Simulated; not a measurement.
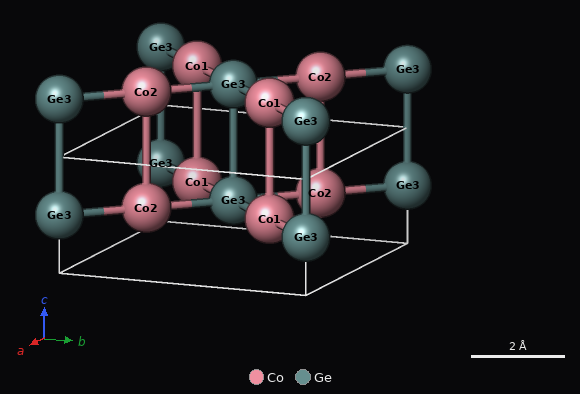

Solid Co$_{2}$Ge (a generated structure, set up in Cmmm) (coarse preliminary run), before the relaxation. Style: ball-and-stick. Shown: the conventional cell (2 times the calculation's cell), repeated 1 × 1 × 2 with one cell outlined, slightly off an axis. Lengths and directions refer to the drawn axes.

Level of theory: DFT PBE, scalar-relativistic, plane waves, PAW.

Input file:
```yaml
crystal:
  lattice:
    - [2.84426051, -2.89519, 0.0]
    - [2.84426051, 2.89519, 0.0]
    - [0.0, 0.0, 2.5750474]
  atoms:
    - { symbol: Co, position: [0.0, 0.5, 0.5], spin: 3.0 }
    - { symbol: Co, position: [0.5, 0.0, 0.5], spin: 3.0 }
    - { symbol: Ge, position: [0.0, 0.0, 0.5] }
basis:
  ecutwfc: 420
kpoints:
  mp_grid: { grid: [4, 4, 6] }
hamiltonian:
  xc: pbe
scf:
  occupations: { method: gaussian, width: 0.1 }
  lower_state_search: "off"
output:
  forces: true
  stress: true
  eigenvalues: true
  populations: true
magnetization:
  spin_polarized: true
relax:
  adjacent_minimum: "off"
  f_tol: 0.04
  max_steps: 70
  cell: { stress_tol: 0.4 }
```

Run as
```bash
dft run input.yaml --threads 1 --pin off --max-ram 2560MiB --backend cpu --events-out ev --progress --plain --runs-dir out
```

> What does the optimiser find from here?

The atoms keep their places relative to the cell (all moves are under 0.005 Å). The volume changes by +14.3 %, with a 5.689 → 4.578 Å (−19.5 %), b 5.790 → 8.447 Å (+45.9 %), c 2.575 → 2.506 Å (−2.7 %). Near-neighbour distances that change, for instance: Co1–Co2 2.844 → 2.289 Å, Co1–Ge3 2.029 → 2.402 Å, Ge3–Ge3 2.575 → 2.506 Å, Co1–Co1 2.575 → 2.506 Å. New near contacts form: Co1–Co2 (2.84 → 2.29 Å). Among the angles between lasting bonds that change: Co1–Ge3–Co2 91.0° → 123.1°, Co1–Ge3–Co2 89.0° → 56.9°. The space group stays Cmmm (No. 65). Over 19 accepted moves (23 points after the start) the energy falls by 829 meV per atom. All forces vanish by symmetry, so only the cell relaxes. The pressure goes from 36.97 to −0.01 GPa. The line search rejected the trial step at point 10 of the run, counted from 0. At 3 points the geometry stayed and the basis and grid were re-selected for the new cell (energy shift of 130 meV per atom at most each time).

Step by step:

| step | E − E(0), meV/atom | pressure, GPa | volume, Å³/atom | note |
| --- | --- | --- | --- | --- |
| 0 | 0.00 | 36.97 | 14.136 |  |
| 1 | -316.83 | 15.67 | 15.603 |  |
| 2 | -437.58 | 3.78 | 16.671 |  |
| 3 | -456.51 | -0.13 | 16.978 |  |
| 4 | -458.51 | -0.36 | 16.915 |  |
| 5 | -460.91 | -1.26 | 16.827 |  |
| 6 | -464.82 | -1.92 | 16.590 |  |
| 7 | -471.85 | -2.46 | 16.301 |  |
| 8 | -489.39 | -0.23 | 15.757 |  |
| 9 | -503.14 | -0.49 | 15.328 |  |
| 10 | -348.95 | 29.98 | 13.561 | rejected |
| 11 | -503.36 | 0.12 | 15.305 |  |
| 12 | -633.32 | 11.01 | 15.305 | same geometry, new basis |
| 13 | -682.21 | 9.09 | 15.407 |  |
| 14 | -739.90 | 5.52 | 15.679 |  |
| 15 | -793.05 | 3.27 | 15.816 |  |
| 16 | -814.90 | -0.27 | 16.082 |  |
| 17 | -815.72 | 0.80 | 15.885 |  |
| 18 | -815.99 | -0.05 | 16.001 |  |
| 19 | -826.27 | 1.13 | 16.001 | same geometry, new basis |
| 20 | -828.66 | 0.43 | 16.097 |  |
| 21 | -829.00 | -0.12 | 16.169 |  |
| 22 | -829.08 | 0.00 | 16.155 |  |
| 23 | -829.19 | -0.01 | 16.155 | same geometry, new basis |

Final geometry:

```xyz
3
Lattice="2.2890 -4.2236 0.0000 2.2890 4.2236 0.0000 0.0000 0.0000 2.5064" Properties=species:S:1:pos:R:3 pbc="T T T"
Co    3.4335   -2.1118    1.2532
Co    3.4335    2.1118    1.2532
Ge    4.5780    0.0000    1.2532
```

The end point in the same view:

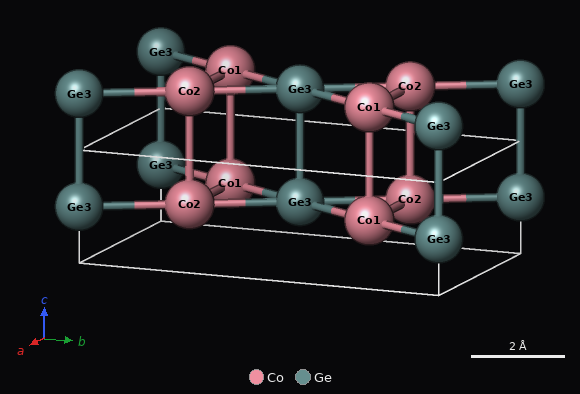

Limits of the set-up: the k-point mesh may be coarse for a cell with partly filled bands.

Timing: a run of the PBE cell relaxation behind this (3 atoms in its input) took 5 min on one thread of AMD EPYC 7R43 (Zen 3), with a peak memory of 0.44 GiB. The host was shared with other jobs. The program was a development build.
